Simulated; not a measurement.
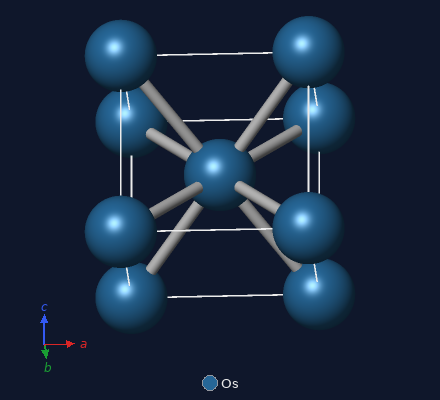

Os (Im-3m, No. 229): the end point of a relaxation with DFT PBE, scalar-relativistic, plane waves, PAW; the starting structure was generated, so it need not be a known form of this composition.

```cif
data_structure
_symmetry_space_group_name_H-M 'P 1'
_symmetry_Int_Tables_number 1
_cell_length_a 3.0913
_cell_length_b 3.0913
_cell_length_c 3.0913
_cell_angle_alpha 90.000
_cell_angle_beta 90.000
_cell_angle_gamma 90.000
_cell_volume 29.54
loop_
_atom_site_label
_atom_site_type_symbol
_atom_site_fract_x
_atom_site_fract_y
_atom_site_fract_z
_atom_site_occupancy
Os1 Os 0.00000 0.00000 0.00000 1
Os2 Os 0.50000 0.50000 0.50000 1
```

What will a dark-field STEM-like image along [001] show? Simulation: incoherent imaging, intensity Z^1.8 per atom, probe width 1.04 Å, thin sample. The probe carries 25 % of its weight in a tail 2.5 times as wide. Shot noise was added.

Answer. The columns repeat on a square net with a repeat of 2.19 Å (plane group p4mm). All columns are alike (Os). The shortest distance between visible columns is 2.19 Å in projection. Along the beam the structure repeats every 3.09 Å (by the cell; the image doesn't show it).

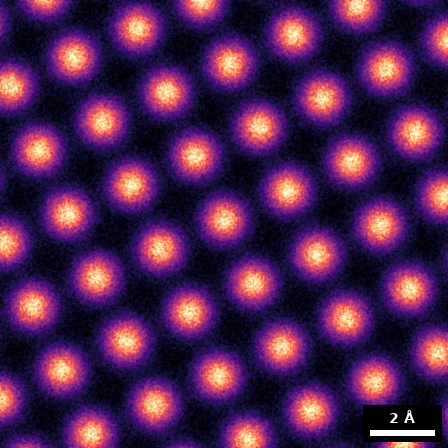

The simulated image.

The PBE cell relaxation behind this took 28 s of wall time on one thread (processor not recorded). The program was a development build.
